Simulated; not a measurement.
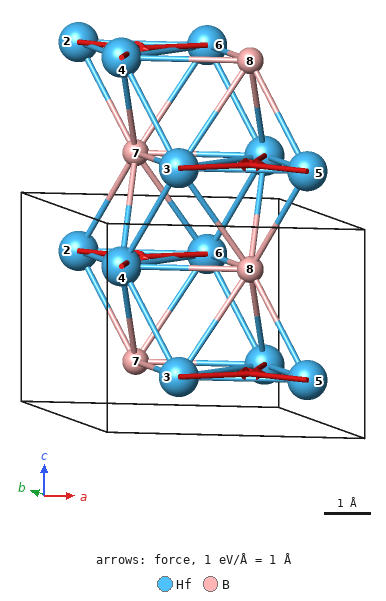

Starting geometry of a crystal of Hf3B (built on the Ni3Sn (D0_19)_194 type) (coarse preliminary run) with the computed forces as red arrows. A ball-and-stick model of the cell of the calculation, repeated 1 × 1 × 2 with one cell outlined, seen slightly off an axis.

Case: Ni3Sn (D0_19) type (P6_3/mmc, No. 194).

Theory: DFT PBE, scalar-relativistic, plane waves, PAW. Settings: plane-wave cutoff 420 eV; k-point mesh 6 × 6 × 4; occupations gaussian; smearing width 0.1 eV; no spin polarisation; cell and atoms relaxed; force threshold 0.04 eV/Å; at most 70 steps.

**Is this structure relaxed? If not, where do the atoms go?**

It isn't relaxed: the largest force vector, on Hf atoms, is 2.04 eV/Å. The atoms end up moving mostly along the starting forces (cosine between the two patterns 1.00). The largest moves relative to the cell, 0.066 Å, are those of Hf atoms. B stays in place. The volume changes by +6.7 %, with a = b 5.751 → 5.872 Å (+2.1 %), c 4.616 → 4.722 Å (+2.3 %). Some distances before and after: Hf–Hf 2.881 → 3.057 Å, Hf–Hf 2.845 → 2.948 Å, B–Hf 2.875 → 2.937 Å, Hf–Hf 2.870 → 2.815 Å. The space group stays P6_3/mmc (No. 194). Over 3 accepted moves (5 points after the start) the energy falls by 81.4 meV per atom. Largest force component: 2 eV/Å at the start, 0.0042 eV/Å at the end. The pressure goes from 10.47 to −0.02 GPa. The line search rejected the trial step at point 1 of the run, counted from 0. At 1 point the geometry stayed and the basis and grid were re-selected for the new cell (energy shift of 0.6 meV per atom at most each time).

The PBE cell relaxation behind this (8 atoms in its input) took 3.3 min on one thread (processor not recorded). The command was `dft run input.yaml --threads 1 --pin off --max-ram 2560MiB --backend cpu --events-out ev --progress --plain --runs-dir out`. The program was a development build.
